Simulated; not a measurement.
## Sn2Pt: single-point calculation (part 1 of 2)

System: Sn2Pt (slab, 6 atoms in the cell).
Method: DFT, PBE, all-electron LAPW, scalar-relativistic, no spin polarisation.

Figures and captions count atoms from 1; the log counts them from 0 in places.

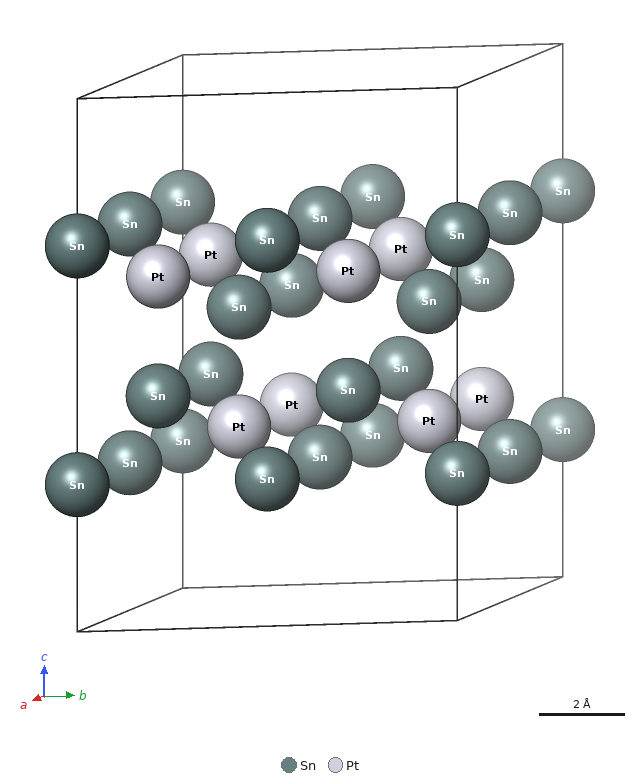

Figure 1. The input geometry (spheres-only view of the 2 × 2 repeat of the cell, with the vacuum cut short, seen slightly off an axis).

The input:
```yaml
crystal:
  lattice:
    - [4.6342769943, 0.0, 0.0]
    - [-2.3171384972, 4.0134016052, 0.0]
    - [0.0, 0.0, 21.6758]
  atoms:
    - { symbol: Sn, position: [0.0, 0.0, 0.3690750288] }
    - { symbol: Pt, position: [0.333333333, 0.666666667, 0.4127166857] }
    - { symbol: Sn, position: [0.666666667, 0.333333333, 0.4563583431] }
    - { symbol: Sn, position: [0.333333333, 0.666666667, 0.5436416569] }
    - { symbol: Pt, position: [0.666666667, 0.333333333, 0.5872833143] }
    - { symbol: Sn, position: [0.0, 0.0, 0.6309249712] }
kpoints:
  mp_grid: { grid: [10, 10, 1] }
scf:
  occupations: { method: fermi_dirac, width: 0.05 }
hamiltonian:
  xc: pbe
  pseudopotentials: { kind: all_electron, lapw: { basis_error: 0.001 } }
output:
  forces: true
  stress: true
  eigenvalues: true
  populations: true
  dos: { projected: true, de: 0.2, e_range: [-14, 8] }
efield:
  axis: 3
  amplitude: 0
  dipole_correction: true
```

Machine: 2 threads of Arm Neoverse V2, 24 GiB of memory available, shared host.

Launch command:
```bash
dft run input.yaml --threads 2 --pin off --max-ram 4096MiB --backend cpu --events-out ev --progress --plain --runs-dir out
```

Log:
```
Sn: projections on atomic orbitals take those of the free atom 1s2 2s2 2p6 3s2 3p6 3d10 4s2 4p6 4d10 5s2 5p2, of charge +0.00 (hamiltonian.pseudopotentials.projection_atoms)
Pt: projections on atomic orbitals take those of the free atom 1s2 2s2 2p6 3s2 3p6 3d10 4s2 4p6 4d10 4f14 5s2 5p6 5d9 6s1, of charge +0.00 (hamiltonian.pseudopotentials.projection_atoms)
LAPW: plane waves up to 8.137 Å⁻¹, error target 1.0e-3 eV per atom; small_component_spin mean_spin; Sn in spheres of 1.410 Å, 22 of its electrons in bands, Dirac shells []; Pt in spheres of 1.428 Å, 42 of its electrons in bands, Dirac shells [] (how accurate: hamiltonian.pseudopotentials.lapw.basis_error, Limitations)
Engine: dft, aarch64-unknown-linux-gnu
Pseudopotentials: kind: all_electron
Pseudopotential: Sn, LAPW, valence charge 22, lapw/all_electron/scalar/gaussian/Sn, Koelling and Harmon's equation, gaussian nucleus
Pseudopotential: Pt, LAPW, valence charge 42, lapw/all_electron/scalar/gaussian/Pt, Koelling and Harmon's equation, gaussian nucleus
Functional definition: PBE
  parameter kappa = 0.804
  parameter beta = 0.06672455060314922
  exchange = pbe_x(kappa = kappa, mu = beta*pi^2/3)
  correlation = pbe_c(beta = beta)
Crystal: 6 atoms, lattice volume = 403.153 Å³
Basis set: ecut = 252.23792665369535 eV, 3609 PW (Γ), exchange–correlation at level 2
Bands: 104, of which v1, the nominal top of the filled ones, is band 86 counted from 1 (85 counted from 0)
Symmetry: 6 space group operations
k-points: 14 of 100 (time reversal used)
Non-local potential: Sn, projectors of the file, none
Non-local potential: Pt, projectors of the file, none
Initial density: superposition of atomic densities (neutral atoms: chi_scale 0, normalization atom)
Initial wavefunctions: plane waves of lowest kinetic energy (no species holds an atomic orbital)
Functional: x = pbe(κ = 0.804, μ = 0.2195149727645171), c = pbe(β = 0.06672455060314922)
iter 1 solved again at ethr=5.97e-4 eV; its pass at ethr=1.00e-1 eV (dr2=1.03e0 eV) is discarded
SCF iter   1: F=—  HF=-1674274.450820 eV  |F-HF|=—  |Δ(HF+E_count)|=         —  Δρ=1.23e-2  dr2=1.03e0  ethr=5.97e-4  p=-0.000 e·Å  D=-3.45e-14 V/Å  ΔV_dip=0.00 eV  dr2_dipole=3.80e-25  V_vac-E_F(+/−)=5.11/5.11 eV  ⟨swp⟩=2.7  Hψ=9245  notcnv=0
efield: sawtooth ramp at fractional position 0.9500 (placed from the atoms, in the widest stretch of the axis that holds none; the zero of the levels goes with the place), width 0.1000; the density the first Hamiltonian is built on has a dipole p = 0.000 e·Å; the dipole correction subtracts the counter field D = 1.60e-13 V/Å, which shifts the + side's vacuum level by -0.00 eV against the − side's; the planar-averaged density in the ramp window peaks in size at 1.7e-6 e/Å³
preconditioner: auto → LDOS  [metal: Δε(μ)=0.083 eV  Ē_g=17.755 eV  σ=0.050 eV  W_gap=0.39  n_scr=94 (ndim 8)  ℏωp=16.1 eV  f_vac=0.613  D(μ)=2.84/eV (n_scr^D=6)  β→1.0]
SCF iter   2: F=—  HF=-1674274.246545 eV  |F-HF|=—  |Δ(HF+E_count)|=   2.04e-1  Δρ=5.72e-3  dr2=2.93e-1  ethr=5.97e-4  p=-0.000 e·Å  D=-2.62e-8 V/Å  ΔV_dip=0.00 eV  dr2_dipole=4.23e-13  V_vac-E_F(+/−)=4.17/4.17 eV  ⟨swp⟩=3.3  Hψ=4843  notcnv=0
SCF iter   3: F=—  HF=-1674273.826051 eV  |F-HF|=—  |Δ(HF+E_count)|=   4.20e-1  Δρ=1.90e-3  dr2=3.86e-2  ethr=1.70e-4  p=-0.000 e·Å  D=-1.43e-9 V/Å  ΔV_dip=0.00 eV  dr2_dipole=2.05e-14  V_vac-E_F(+/−)=4.34/4.34 eV  ⟨swp⟩=3.0  Hψ=4649  notcnv=0
iter 4 solved again at ethr=1.51e-6 eV; its pass at ethr=2.25e-5 eV (dr2=2.60e-3 eV) is discarded
SCF iter   4: F=—  HF=-1674273.799879 eV  |F-HF|=—  |Δ(HF+E_count)|=         —  Δρ=6.55e-4  dr2=2.60e-3  ethr=1.51e-6  p=0.000 e·Å  D=1.67e-9 V/Å  ΔV_dip=-0.00 eV  dr2_dipole=6.37e-15  V_vac-E_F(+/−)=4.20/4.20 eV  ⟨swp⟩=2.0  Hψ=7419  notcnv=0
the basis was enlarged: its passes take 856.7 KiB over the memory plan, 2 of 2 planned eigensolver slots
SCF iter   5: F=—  HF=-1674273.799211 eV  |F-HF|=—  |Δ(HF+E_count)|=   6.68e-4  Δρ=1.99e-4  dr2=2.60e-4  ethr=1.51e-6  p=0.000 e·Å  D=1.11e-8 V/Å  ΔV_dip=-0.00 eV  dr2_dipole=1.51e-15  V_vac-E_F(+/−)=4.15/4.15 eV  ⟨swp⟩=3.0  Hψ=4251  notcnv=0
SCF iter   6: F=—  HF=-1674273.799321 eV  |F-HF|=—  |Δ(HF+E_count)|=   1.10e-4  Δρ=7.44e-5  dr2=3.90e-5  ethr=1.51e-7  p=0.000 e·Å  D=2.62e-8 V/Å  ΔV_dip=-0.00 eV  dr2_dipole=3.22e-16  V_vac-E_F(+/−)=4.14/4.14 eV  ⟨swp⟩=3.0  Hψ=4275  notcnv=0
SCF iter   7: F=—  HF=-1674273.799343 eV  |F-HF|=—  |Δ(HF+E_count)|=   2.14e-5  Δρ=2.22e-5  dr2=3.73e-6  ethr=2.27e-8  p=0.000 e·Å  D=1.25e-8 V/Å  ΔV_dip=-0.00 eV  dr2_dipole=1.53e-17  V_vac-E_F(+/−)=4.13/4.13 eV  ⟨swp⟩=3.0  Hψ=4353  notcnv=0
SCF iter   8: F=—  HF=-1674273.799345 eV  |F-HF|=—  |Δ(HF+E_count)|=   2.73e-6  Δρ=7.61e-6  dr2=5.16e-7  ethr=2.17e-9  p=0.000 e·Å  D=1.12e-8 V/Å  ΔV_dip=-0.00 eV  dr2_dipole=8.50e-16  V_vac-E_F(+/−)=4.13/4.13 eV  ⟨swp⟩=3.0  Hψ=4359  notcnv=0
SCF iter   9: F=-1674273.799345 eV  HF=-1674273.799345 eV  |F-HF|=6.85e-8  |Δ(HF+E_count)|=   1.59e-7  Δρ=2.21e-6  dr2=2.05e-8  ethr=3.00e-10  p=0.000 e·Å  D=4.31e-9 V/Å  ΔV_dip=-0.00 eV  dr2_dipole=1.61e-16  V_vac-E_F(+/−)=4.13/4.13 eV  ⟨swp⟩=3.0  Hψ=4312  notcnv=0
SCF 1 converged in 9 iterations: F = -1674273.799345 eV  dr2 = 2.05e-8
```

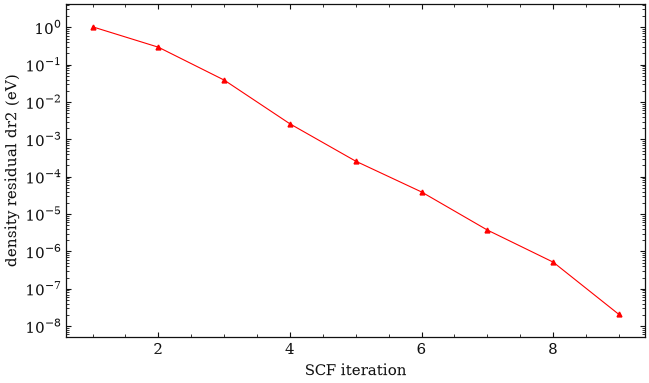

Figure 2. Convergence of the self-consistent field: density residual dr2 against the SCF iteration. The residual falls at every step.

```
SCF converged after 9 iterations
Free energy (F): -1674273.799345 eV
Harris-Foulkes:  -1674273.799345 eV  (|F-HF|=6.85e-8)
Internal energy: -1674273.766323 eV  (E = F + TS)
E sigma→0 (E₀):  -1674273.782834 eV
Entropy (-TS):   -0.033023 eV (-5.504 meV/atom)
Fermi energy:    3.137884 eV
Dipole field:    D = 0.000000 V/Å  (p = 0.000000 e·Å, saw-weighted, corrected)
Work function:   Φ+ = 4.1277 eV   Φ− = 4.1277 eV
Levels:          The Fermi level and band energies are counted from a zero that moves with the ramp; work functions are not
--- Per-component energies (eV) ---
  E_band       = -12502.236994
  E_kinetic    = 1844900.541486
  E_xc         = -37377.025761
  E_efield     = 0.000000  (sawtooth field / dipole correction)
  E_electrostatic = -3481797.282048  (all electrons and nuclei)
  E_smearing   = -0.033023  (= −TS)
  E_closure    = 0.000000  (closes the sum)
  E_atoms      = -1674244.877045  (free atoms, spherical and without spin; not in F)
  Σ components = -1674273.799345   (vs F -1674273.799345, Δ=0.00e0)
  Basis errors (estimates in eV, not in F): energy 4.1e-4 per atom: plane waves 3.8e-4 (2.2e-4 summed), levels above the bands 4.5e-63, relativity 6.9e-8, radial functions 3.0e-5, core shells 3.9e-8; eigenvalues (radial functions only) 8.7e-7; not estimated: angular momenta, meshes, grids; target (lapw.basis_error) 1.0e-3; muffin-tin radii Sn 1.410 Å, Pt 1.428 Å
--- Forces (eV/Å), atoms counted from 1 ---
  atom   1  Sn     0.00000000     0.00000000    -0.02213032
  atom   2  Pt    -0.00000000    -0.00000000     0.53872994
  atom   3  Sn     0.00000000    -0.00000000    -0.37003716
  atom   4  Sn     0.00000000     0.00000000     0.37003716
  atom   5  Pt     0.00000000     0.00000000    -0.53872992
  atom   6  Sn    -0.00000000    -0.00000000     0.02213033
  max |Σ_I F_I| component: 3.22e-8 eV/Å
--- Stress (GPa, compression-positive) ---
       -1.879306       0.000000       0.000000
        0.000000      -1.879306       0.000000
        0.000000       0.000000      -0.480993
  P = ⅓ Tr σ = -1.4132 GPa (-14.132 kbar)
--- Band table (eV; the first three rows and the last of 14) ---
  k-point 0: bands = ["-300.0214", "-300.0214", "-300.0214", "-300.0214", "-300.0050", "-300.0050", "-299.9843", "-299.9843", "-299.9843", "-299.9843", "-126.4394", "-126.4392", "-126.2110", "-126.2110", "-95.1923", "-95.1923", "-82.2389", "-82.2378", "-82.2192", "-82.2192", "-82.2181", "-82.2181", "-82.0551", "-82.0551", "-81.9635", "-81.9635", "-81.9635", "-81.9635", "-63.7651", "-63.7651", "-63.7523", "-63.7523", "-63.7345", "-63.7345", "-63.7345", "-63.7345", "-63.7209", "-63.7209", "-63.7209", "-63.7209", "-63.7198", "-63.7198", "-49.4493", "-49.4493", "-49.4492", "-49.4492", "-49.3633", "-49.3631", "-18.5464", "-18.5464", "-18.5049", "-18.4853", "-18.4853", "-18.4391", "-18.4239", "-18.4239", "-18.4096", "-18.4096", "-18.2574", "-18.2559", "-18.2247", "-18.2247", "-18.2170", "-18.2170", "-18.1558", "-18.1558", "-18.1513", "-18.1513", "-7.4375", "-6.1775", "-3.6245", "-1.5166", "-1.2776", "-1.2776", "-1.0393", "-1.0393", "-0.3431", "0.1961", "0.1961", "0.2673", "0.2673", "0.7953", "2.8855", "3.6666", "3.6666", "4.2003", "4.3018", "5.2043", "5.2043", "5.4082", "6.0685", "6.0685", "6.1882", "6.1882", "6.8798", "7.0389", "7.0714", "8.0577", "8.2879", "8.4171", "8.4171", "8.6069", "9.6179", "9.8797"]
  k-point 1: bands = ["-300.0214", "-300.0214", "-300.0214", "-300.0214", "-300.0050", "-300.0050", "-299.9843", "-299.9843", "-299.9843", "-299.9843", "-126.4394", "-126.4392", "-126.2110", "-126.2110", "-95.1923", "-95.1923", "-82.2389", "-82.2379", "-82.2192", "-82.2192", "-82.2181", "-82.2181", "-82.0551", "-82.0551", "-81.9635", "-81.9635", "-81.9635", "-81.9635", "-63.7651", "-63.7651", "-63.7523", "-63.7523", "-63.7345", "-63.7345", "-63.7345", "-63.7345", "-63.7209", "-63.7209", "-63.7209", "-63.7209", "-63.7198", "-63.7198", "-49.4493", "-49.4493", "-49.4493", "-49.4493", "-49.3633", "-49.3631", "-18.5456", "-18.5421", "-18.5036", "-18.4858", "-18.4833", "-18.4394", "-18.4249", "-18.4249", "-18.4106", "-18.4093", "-18.2571", "-18.2559", "-18.2258", "-18.2249", "-18.2186", "-18.2172", "-18.1566", "-18.1557", "-18.1526", "-18.1511", "-7.3381", "-6.0739", "-3.6257", "-2.0537", "-1.2387", "-1.1035", "-0.9789", "-0.8093", "-0.2883", "0.1375", "0.1457", "0.2804", "0.3042", "0.7869", "2.2384", "3.3379", "3.7035", "3.9731", "4.2722", "4.3876", "4.7447", "5.6616", "6.1056", "6.1606", "6.6425", "6.7225", "7.0567", "7.2293", "7.3846", "8.0878", "8.2892", "8.4098", "8.6383", "8.9265", "9.3828", "10.2435"]
```

Cost: the run behind this (6 atoms in its input) took 2.6 min (wall time) on 2 threads of Arm Neoverse V2. The machine was shared, and the program was a development build.
